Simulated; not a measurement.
Input

```
crystal:
  lattice:
    - [5.476588, -5.476621, -0.002712]
    - [5.475919, 0.002047, 5.477233]
    - [-0.002801, -5.476704, 5.477984]
  atoms:
    - { symbol: Al, position: [0.9992748865, 0.5003530194, 1.3331e-05] }
    - { symbol: Al, position: [0.999195555, 0.5007386627, 0.498616845] }
    - { symbol: Al, position: [0.9997018522, 0.9990620776, 0.9999738613] }
    - { symbol: Al, position: [9.44168e-05, 0.9997568606, 0.4993374134] }
    - { symbol: Al, position: [0.5007583999, 0.5003032235, 0.498953168] }
    - { symbol: Al, position: [0.5009663067, 0.9990435486, 0.0001104661] }
    - { symbol: Al, position: [0.50059905, 0.9989442796, 0.4990274868] }
    - { symbol: P, position: [0.3743935893, 0.3740738799, 0.8740154674] }
    - { symbol: P, position: [0.3739706036, 0.3738728359, 0.3769475107] }
    - { symbol: P, position: [0.3745910655, 0.8764447559, 0.8738923332] }
    - { symbol: P, position: [0.3747300113, 0.8747469411, 0.3745151119] }
    - { symbol: P, position: [0.8769397072, 0.3740384641, 0.8734298074] }
    - { symbol: P, position: [0.8751213562, 0.3744288056, 0.374396193] }
    - { symbol: P, position: [0.8753478137, 0.8748016927, 0.8739563483] }
    - { symbol: P, position: [0.8749946635, 0.875125855, 0.3743723796] }
basis:
  ecutwfc: 420
kpoints:
  mp_grid: { grid: [5, 5, 5] }
hamiltonian:
  xc: pbe
scf:
  occupations: { method: gaussian, width: 0.1 }
  n_extra_bands: 8
output:
  forces: true
  stress: true
  eigenvalues: true
  populations: true
  dos:
    method: { smearing: { sigma: 0.1, scheme: gaussian } }
    projected: true
    de: 0.02
  write_density: true
  write_potential: true
  elf: true
  volumetric_format: npy
```

Launched as:

```sh
dft run input.yaml --threads 4 --pin off --max-ram 9216MiB --backend cpu --events-out ev --progress --plain --runs-dir out
```

Below, planes, directions and counts refer to the conventional cell (a = 10.96 Å, b = 10.96 Å, c = 10.96 Å, α = 90.02°, β = 89.98°, γ = 89.96°).

Space group F-43m (the run itself found P1); a generated structure, not necessarily the stable one; computed without spin polarisation.

All numbers below come from DFT PBE, scalar-relativistic, plane waves, PAW.

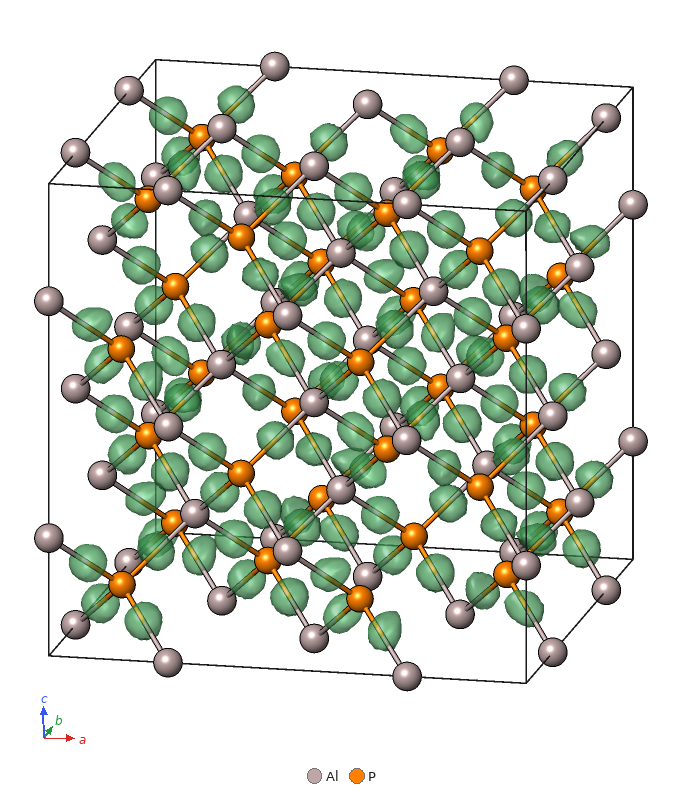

Al7P8. Isosurface of the ELF at 0.9 (green), seen slightly off an axis. Core shells and regions of very low density are left out. Sticks mark near contacts.

In a PAW calculation such maps are meaningful between the atoms, not at the nuclei.

> Describe the localisation domains.

At this value the surface marks out 112 regions between bonded Al–P atoms, counted in one cell of 60 atoms. Regions shared between cells count once.

Values along some short contacts:
Al–P (2.37 Å): the ELF peaks at about 0.95 between the atoms.

> Does the calculation make it a metal, or give it a gap?

It is gapless in this calculation (a metal or semimetal).

Timing: the PBE single point behind this (15 atoms in its input) needed 28 s of wall time on 4 threads of Intel Xeon Platinum 8259CL (Skylake/Cascade Lake), with a peak memory of 1.1 GiB. The host was shared, and the program was a development build.
